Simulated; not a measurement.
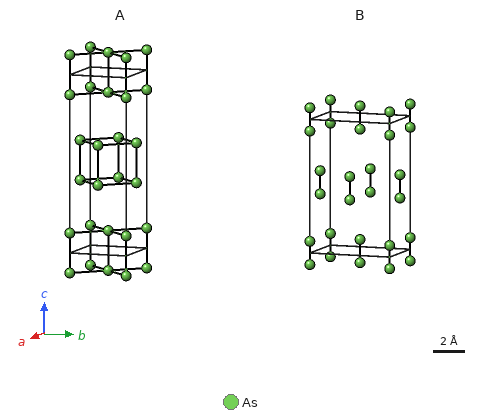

Two geometries of a crystal of As (built on the O_69 type) (coarse preliminary run), drawn at one scale. One is the start of a relaxation, the other its converged end. Style: ball-and-stick. Shown: the conventional cell (4 times the calculation's cell), slightly off an axis. Lengths and directions refer to the drawn axes.

The calculation used DFT PBE, scalar-relativistic, plane waves, PAW. Settings: plane-wave cutoff 420 eV; k-point mesh 6 × 6 × 6; occupations gaussian; smearing width 0.1 eV; no spin polarisation; cell and atoms relaxed; force threshold 0.04 eV/Å; at most 70 steps.

### Which of the two is the end point?

Structure A is the relaxed one. Case: O type (Fmmm, No. 69). The energy falls by 6913 meV per atom in 13 accepted moves (15 points after the start). Largest force component: 59 eV/Å at the start, 0.012 eV/Å at the end. The pressure goes from 112.33 to 0.02 GPa. At 2 points the geometry stayed and the basis and grid were re-selected for the new cell (energy shift of 30.0 meV per atom at most each time). The largest moves relative to the cell, 0.29 Å, are those of As atoms. The volume changes by −5.4 %, with a 3.847 → 3.864 Å (+0.4 %), b 5.485 → 3.874 Å (−29.4 %), c 8.705 → 11.615 Å (+33.4 %). Some distances before and after: As–As 1.516 → 2.604 Å, As–As 3.350 → 2.736 Å. New near contacts form: As–As (3.35 → 2.74 Å). The space group, which depends on the tolerance, stays Fmmm (No. 69).

The PBE cell relaxation behind this (2 atoms in its input) took 24 s of wall time on one thread (processor not recorded). The program was a development build.
